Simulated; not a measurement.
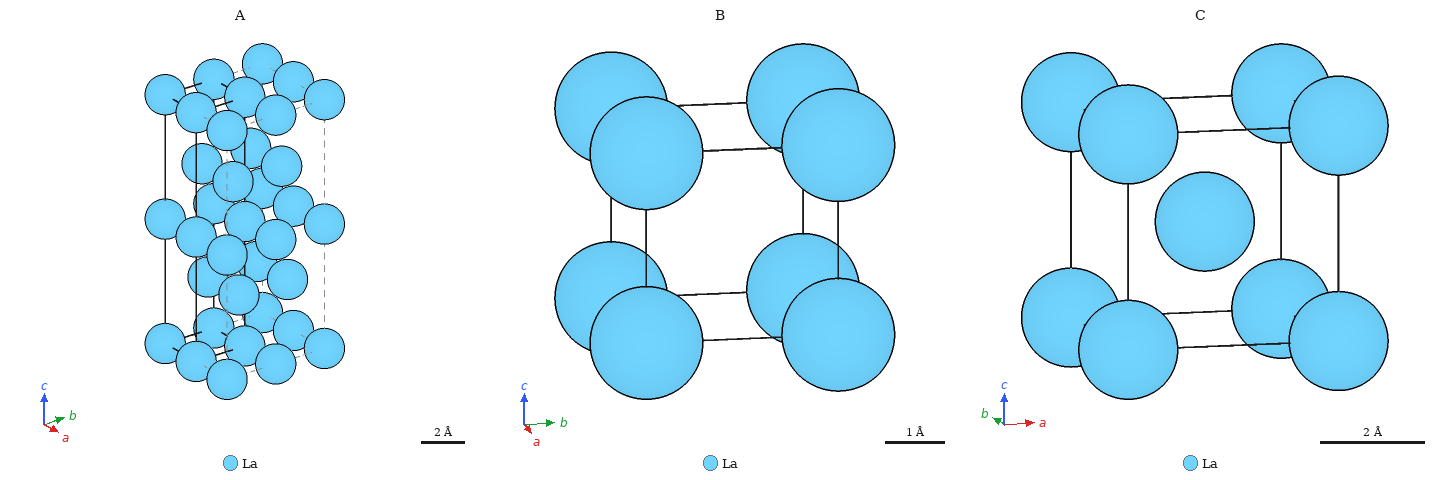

Three structures of La, each relaxed to rest (conventional cells in solid outline, small ones repeated, each panel with its own scale). Method: DFT PBE, scalar-relativistic, plane waves, PAW, without spin polarisation.

> Name the structure in each panel.

A: double hexagonal close-packed (α-La type), P6_3/mmc; B: simple cubic (α-Po type), Pm-3m; C: body-centred cubic (W type), Im-3m.

> Which of these is lowest in energy, and how far above it do the others lie?

A, then C (+132 meV/atom) and B (+506 meV/atom), energies at zero smearing.

> Collect the results in a table.

| panel | structure | E − E(lowest) (meV/atom) | volume (Å³/atom) | gap (eV) |
| --- | --- | --- | --- | --- |
| A | P6_3/mmc | 0 | 37.2 | metal |
| C | Im-3m | 132 | 37.5 | metal |
| B | Pm-3m | 506 | 36.6 | metal |

Some of these may be structure types tried for this composition rather than known phases, and the most stable form need not be among them. Gaps are taken on the k-mesh, the band path or extra points of each run.

Cost: 3 timed runs behind this (PBE single point) took 1.6 to 70 s of wall time each, on 1 to 2 threads of Intel Xeon Platinum 8488C (Sapphire Rapids), where recorded. Some hosts were shared with other jobs. The program was a development build.
